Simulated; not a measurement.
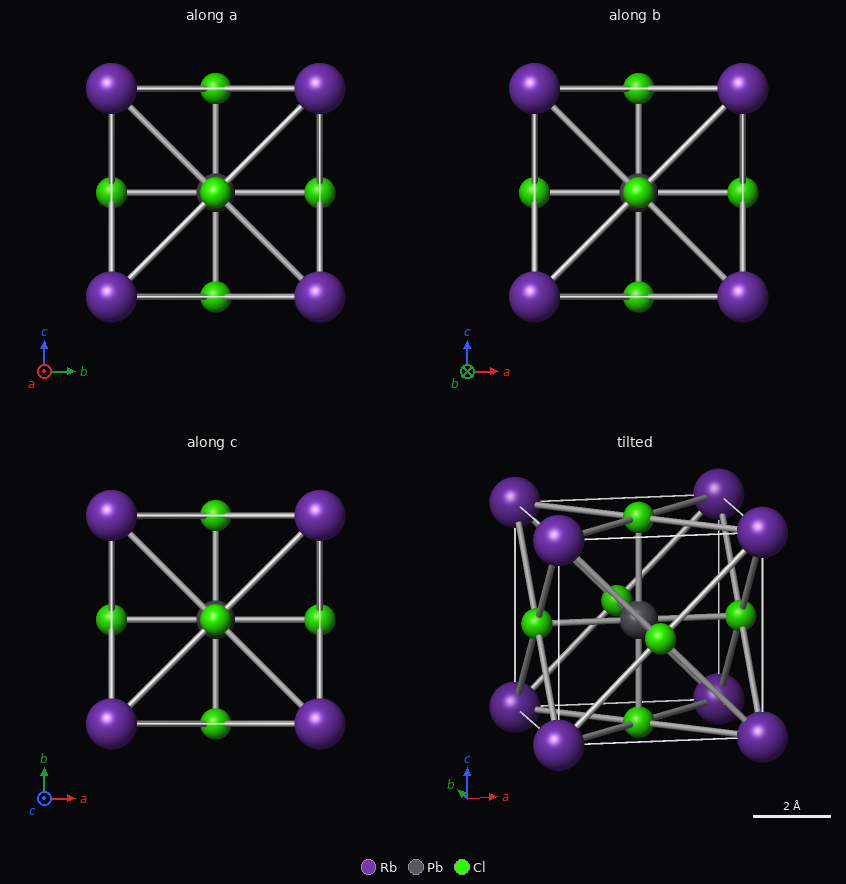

A ball-and-stick picture of a crystal structure, seen along the a axis, along the b axis, along the c axis and slightly off an axis. One conventional unit cell is framed, with atoms on its boundary repeated.

Lattice parameters: a = 5.4739 Å, b = 5.4739 Å, c = 5.4739 Å, α = 90.000°, β = 90.000°, γ = 90.000°.

Q: Give the atomic positions as a CIF in P1 with every atom of the cell.

A:
```cif
data_structure
_symmetry_space_group_name_H-M 'P 1'
_symmetry_Int_Tables_number 1
_cell_length_a 5.4739
_cell_length_b 5.4739
_cell_length_c 5.4739
_cell_angle_alpha 90.000
_cell_angle_beta 90.000
_cell_angle_gamma 90.000
_cell_volume 164.02
loop_
_atom_site_label
_atom_site_type_symbol
_atom_site_fract_x
_atom_site_fract_y
_atom_site_fract_z
_atom_site_occupancy
Rb1 Rb 0.0000 0.0000 0.0000 1
Pb1 Pb 0.5000 0.5000 0.5000 1
Cl1 Cl 0.5000 0.5000 0.0000 1
Cl2 Cl 0.5000 0.0000 0.5000 1
Cl3 Cl 0.0000 0.5000 0.5000 1
```

The structure comes from a structure type filled with these elements by a generator (whether the compound takes this form wasn't checked). Earlier steps of the study may have refined or changed the cell and positions. It was run through an electronic-structure code as a DFT input.

The PBEsol single point behind this (5 atoms in its input) took 13 s of wall time on one thread (processor not recorded). Command: `dft run input.yaml --threads 1 --pin off --max-ram 1228MiB --backend cpu --events-out ev --progress --plain --runs-dir out`. The program was a development build.
